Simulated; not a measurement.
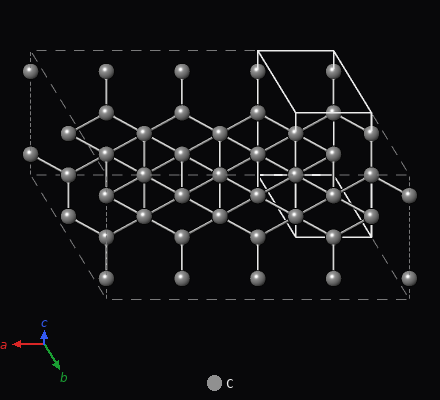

C (R-3m, No. 166): the geometry relaxed with the program, DFT PBE, scalar-relativistic, plane waves, PAW; the starting structure was generated, so it need not be a known form of this composition.

```cif
data_structure
_symmetry_space_group_name_H-M 'R-3m:H'
_symmetry_Int_Tables_number 166
_cell_length_a 2.4665
_cell_length_b 2.4665
_cell_length_c 12.6433
_cell_angle_alpha 90.000
_cell_angle_beta 90.000
_cell_angle_gamma 120.000
_cell_volume 66.61
loop_
_atom_site_label
_atom_site_type_symbol
_atom_site_symmetry_multiplicity
_atom_site_Wyckoff_symbol
_atom_site_fract_x
_atom_site_fract_y
_atom_site_fract_z
_atom_site_occupancy
C1 C 6 c 0.00000 0.00000 0.16666 1
```

Q: What will a projected-potential map along [121] show? Computed as the sum of neutral-atom potentials (tabulated electron scattering factors, B = 0.5 Å²) projected along the beam and smoothed by 0.25 Å; brighter is more positive. The display is stretched by a gamma of 0.6; percentages refer to the linear signal.

A: The projected structure repeats with a cell of 1.35 × 1.41 Å, 119°. All columns are alike (C). The shortest distance between visible columns is 1.35 Å in projection. Along the beam the structure repeats every 13.35 Å (by the cell; the image doesn't show it).

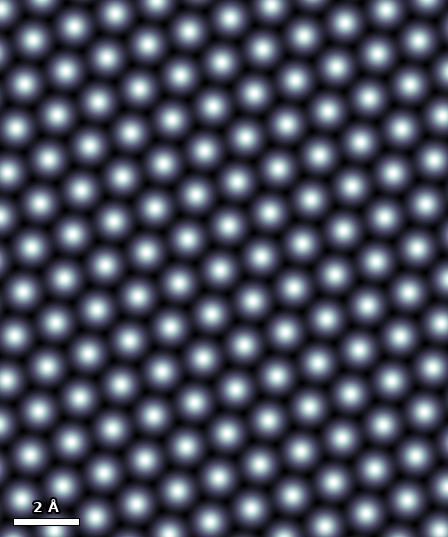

The simulated image.

Q: What mean inner potential do neutral atoms give for this crystal?

A: About 11 V (the sum of the forward scattering factors over the cell volume; bonding usually lowers the true value).

Cost: the PBE cell relaxation behind this (2 atoms in its input) needed 1.9 min on one thread (processor not recorded). The program was a development build.
